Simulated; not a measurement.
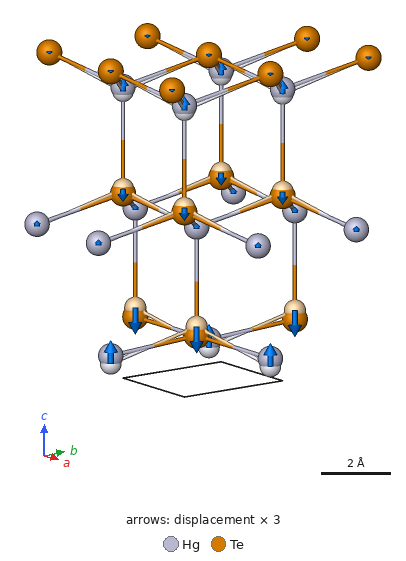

This is a relaxation of a slab of composition HgTe (cut from the F-43m phase). The starting structure is drawn faded, the final one solid; blue arrows show the displacements, magnified 3 times.

Style: ball-and-stick. Shown: the cell of the calculation, outlined in the plane, without the vacuum, slightly off an axis.

The slab is the (1 1 1) face of HgTe.

Computed with DFT PBE, scalar-relativistic, plane waves, PAW.

The input:
```yaml
crystal:
  lattice:
    - [4.7019744918, 0.0, 0.0]
    - [-2.3509872459, 4.0720293578, 0.0]
    - [0.0, 0.0, 23.6380787163]
  atoms:
    - { symbol: Hg, position: [0.3333333333, 0.6666666667, 0.3172846698] }
    - { symbol: Te, position: [0.6666666667, 0.3333333333, 0.3578880765] }
    - { symbol: Hg, position: [0.6666666667, 0.3333333333, 0.4796982966] }
    - { symbol: Te, position: [0.0, 0.0, 0.5203017034] }
    - { symbol: Hg, position: [0.0, 0.0, 0.6421119235] }
    - { symbol: Te, position: [0.3333333333, 0.6666666667, 0.6827153302] }
basis:
  ecutwfc: 420
kpoints:
  mp_grid: { grid: [9, 9, 1] }
hamiltonian:
  xc: pbe
scf:
  occupations: { method: gaussian, width: 0.1 }
output:
  forces: true
  eigenvalues: true
  write_density: true
  write_potential: true
  elf: true
  volumetric_format: npy
relax:
  adjacent_minimum: "off"
  f_tol: 0.02
  max_steps: 60
efield:
  axis: 3
  dipole_correction: true
  ramp_width: 0.04
```

Run as
```bash
dft run input.yaml --threads 2 --pin off --max-ram 5120MiB --backend cpu --events-out ev --progress --plain --runs-dir out
```

### What did the optimiser do to the structure, and how much energy did it gain?

Over 5 geometry steps the energy falls by 0.241 eV per cell of the calculation. Largest force component: 0.78 eV/Å at the start, 0.0037 eV/Å at the end. The largest move relative to the structure's centre is that of Te2, 0.27 Å along the normal (−c). By element the largest moves are Te 0.27 Å, Hg 0.23 Å. The cell stays as it was. Some distances before and after: Te2–Hg3 2.879 → 3.201 Å, Te4–Hg5 2.879 → 3.145 Å, Hg1–Te2 2.879 → 2.753 Å, Hg3–Te4 2.879 → 2.823 Å. Bond angles that change, for instance: Hg1–Te2–Hg3 109.5° → 99.6°, Hg1–Te2–Hg1 109.5° → 117.3°, Te2–Hg1–Te2 109.5° → 117.3°.

Time and hardware: a run of the PBE relaxation behind this (6 atoms in its input) took 1.8 min (wall time) on 2 threads of Arm Neoverse V2, with a peak memory of 0.81 GiB. The host was shared, and the program was a development build.
